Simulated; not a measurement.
System: Fe, space group P6/mmm (No. 191).

The given structure:
```xyz
3
Lattice="4.2223 0.0000 0.0000 -2.1111 3.6566 0.0000 0.0000 0.0000 2.4097" Properties=species:S:1:pos:R:3 pbc="T T T"
Fe   -2.1111    3.6566    0.0000
Fe    0.0000    2.4377    1.2049
Fe    2.1111    1.2189    1.2049
```

Calculation: plane-wave DFT, scalar-relativistic PAW made under PBE with cores redone for the functional, no dispersion; the given relaxed cell is scaled uniformly, energy at zero smearing counts from the unscaled cell, pressure at the given Fermi-Dirac smearing is positive in compression. Level: revPBE, spin-polarised. The state reached is ferromagnetic.

```tsv
setting	value
wave cutoff	420 eV
smearing width	0.05 eV
k mesh	10×10×15
```

V(given) is 12.40 Å³/atom.

Describe the result: the energy change per atom, pressure and largest site moment against V/V(given). The V/V(given) takes the values 0.88, 0.92, 0.96, 1.00, 1.04, 1.08, 1.12.

A third-order Birch–Murnaghan fit gives V0 = 12.38 Å³/atom, B0 = 132 GPa and B′ = 4.3. The energy change per atom is 89.11 meV at V/V(given) 0.88 and 61.46 meV at 1.12; the lowest computed point is at V/V(given) 1.00 (0.00 meV), in a single well. The pressure falls from 22.13 GPa at V/V(given) 0.88 to −12.35 GPa at 1.12, and changes sign near 1.00. The largest site moment rises from 2.45 μB at V/V(given) 0.88 to 2.84 μB at 1.12.

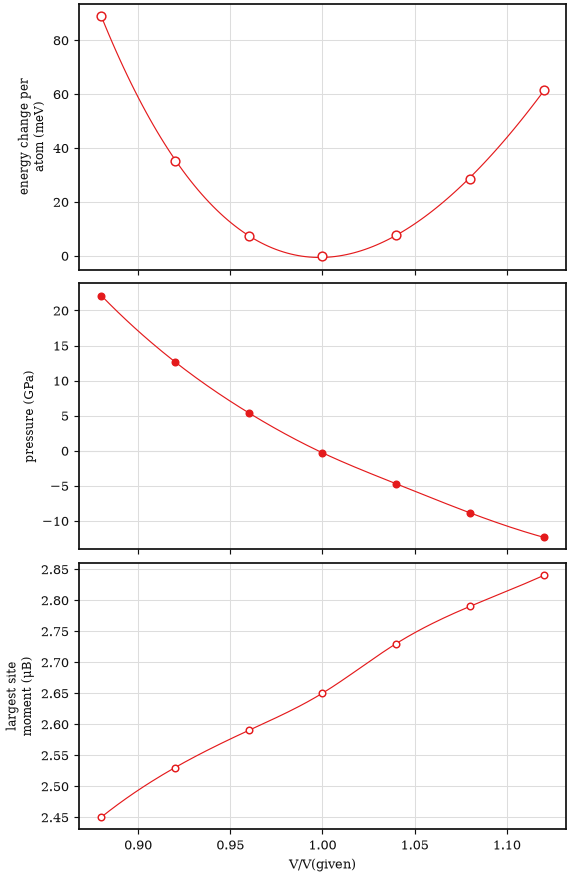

Limits of the calculation: search for a lower magnetic state is off.

Time and hardware: 7 timed runs behind this (revPBE equation of state; inputs of 3 atoms) needed 9.7 to 18 s of wall time each (median 12 s), on 2 threads of Intel Xeon Platinum 8375C (Ice Lake). Launch command: `dft run input.yaml --threads 2 --pin off --max-ram 5120MiB --backend cpu --events-out ev --progress --plain --runs-dir out`. The hosts were shared with other jobs. The program was a development build.
